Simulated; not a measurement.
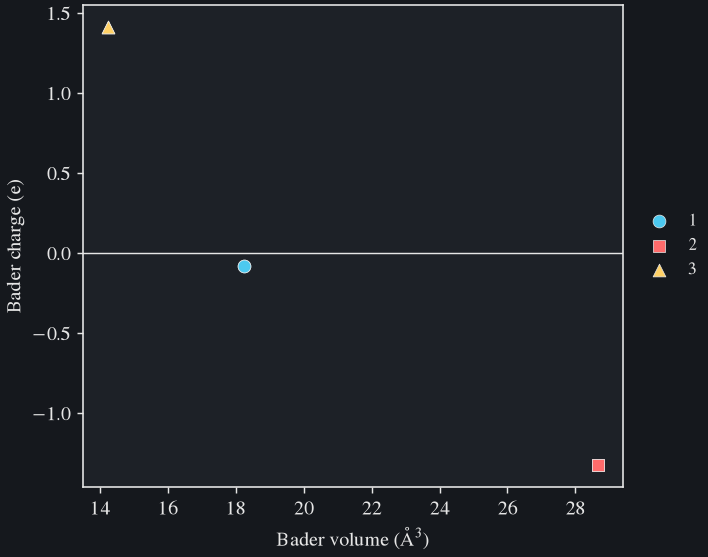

Bader charges of the atoms (positive: electrons lost), against the volumes of their basins.

Structure: CaCuP, space group P6_3/mmc (No. 194), 6 atoms in the cell.

DFT with PBE, PAW plane waves, no spin polarisation, 7×7×4 k mesh, 420 eV cutoff.

Q: Which number is which element?

A: 1 is Cu; 2 is P; 3 is Ca. The Bader charges are Ca +1.41 e, Cu −0.08 e and P −1.33 e.

The structure was built from a prototype or by substitution, so it need not be a known phase. The cell is at −7 GPa in this functional.

The run behind this (6 atoms in its input) took 56 s on one thread (processor not recorded). The program was a development build.
